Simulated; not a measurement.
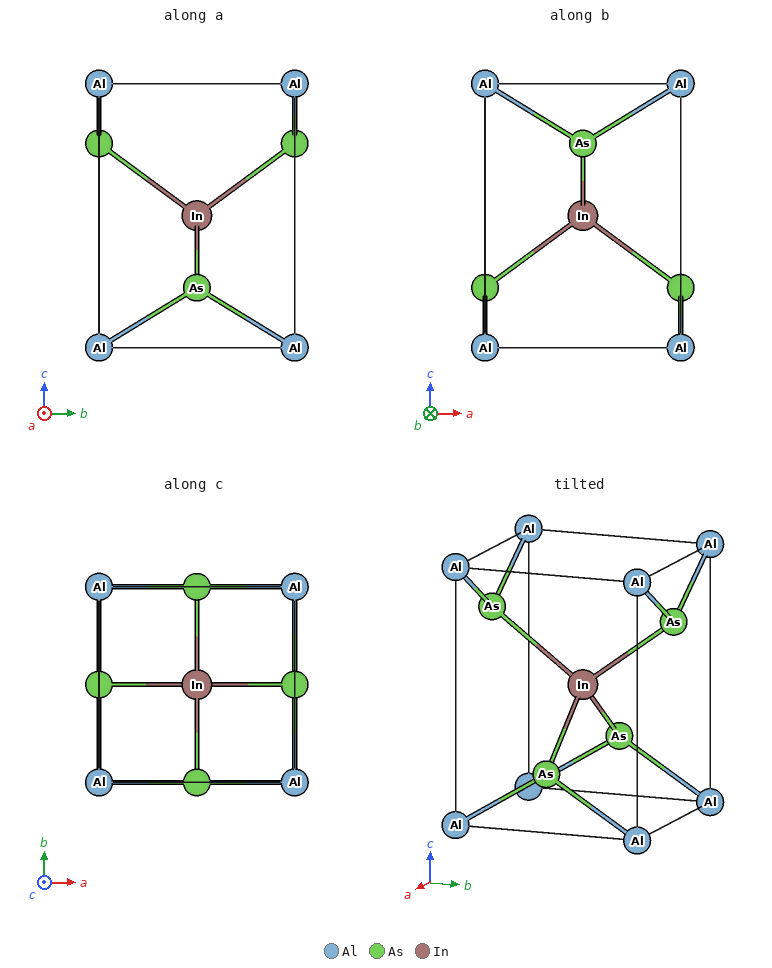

Figure: ball-and-stick view along the a axis, along the b axis, along the c axis and slightly off an axis. Thin lines show the conventional unit cell, with boundary atoms drawn in all their periodic places.

Lattice parameters: a = 4.161 Å, b = 4.161 Å, c = 5.614 Å, α = 90.00°, β = 90.00°, γ = 90.00°.

From the views, write a table of Wyckoff sites, with free fractional coordinates to two decimals.

Space group P-4m2 (No. 115).
```tsv
atom	site	x	y	z
Al	1a	0.00	0.00	0.00
As	2g	0.00	0.50	0.23
In	1c	0.50	0.50	0.50
```

Source of the structure: a structure type filled with these elements by a generator (whether the compound takes this form wasn't checked). The cell was then strained or its atoms displaced on purpose. It was run through an electronic-structure code as a DFT input.

Run time: the HSE06 single point behind this (4 atoms in its input) took 60 s of wall time on 4 threads (processor not recorded). The program was a development build.
